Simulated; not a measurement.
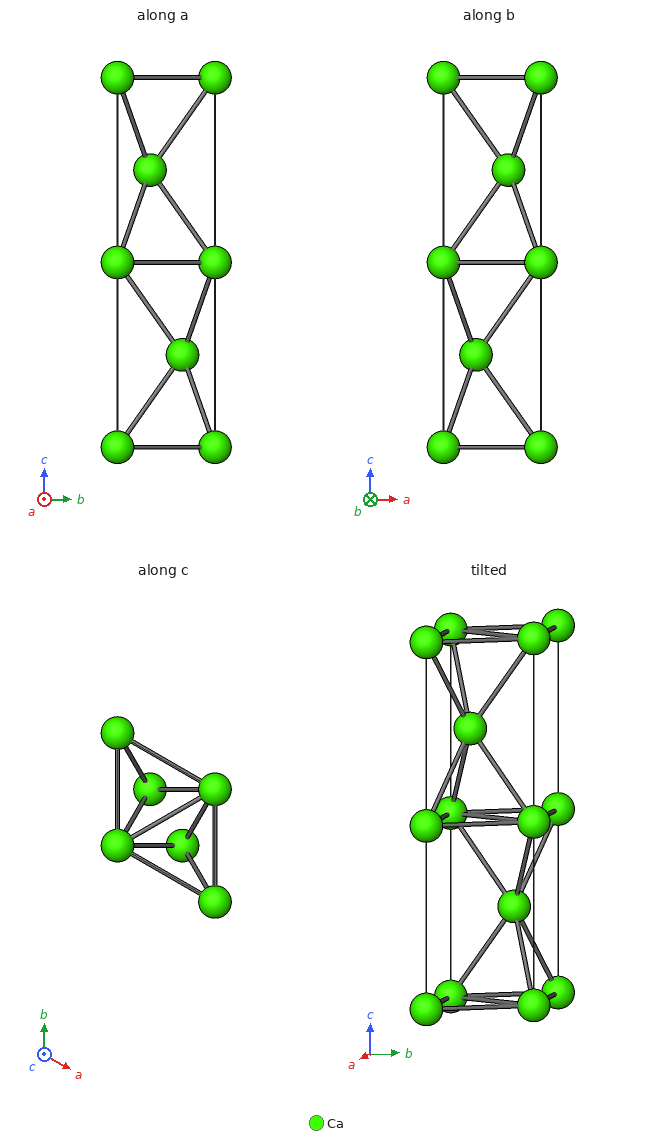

The image is a ball-and-stick drawing of a crystal, viewed along the a axis, along the b axis, along the c axis and slightly off an axis. The conventional unit cell is outlined; an atom on or near a face, edge or corner is repeated at each equivalent position.

Lattice parameters: a = 3.8546 Å, b = 3.8546 Å, c = 12.6557 Å, α = 90.000°, β = 90.000°, γ = 120.000°.

Put the structure into a CIF with its space group and independent sites.

Answer.
```cif
data_structure
_symmetry_space_group_name_H-M 'P 63/m m c'
_symmetry_Int_Tables_number 194
_cell_length_a 3.8546
_cell_length_b 3.8546
_cell_length_c 12.6557
_cell_angle_alpha 90.000
_cell_angle_beta 90.000
_cell_angle_gamma 120.000
_cell_volume 162.85
loop_
_atom_site_label
_atom_site_type_symbol
_atom_site_symmetry_multiplicity
_atom_site_Wyckoff_symbol
_atom_site_fract_x
_atom_site_fract_y
_atom_site_fract_z
_atom_site_occupancy
Ca1 Ca 2 a 0.0000 0.0000 0.0000 1
Ca2 Ca 2 c 0.3333 0.6667 0.2500 1
```

Provenance: a structure type filled with this element by a generator (whether the element takes this form wasn't checked). Earlier steps of the study may have refined or changed the cell and positions. It was the input of a calculation with the program.

The run behind this (4 atoms in its input) needed 3.5 s of wall time on 2 threads of Intel Xeon Platinum 8488C (Sapphire Rapids). The command was `dft run input.yaml --threads 2 --pin off --max-ram 5120MiB --backend cpu --events-out ev --progress --plain --runs-dir out`. The host was shared with other jobs. The program was a development build.
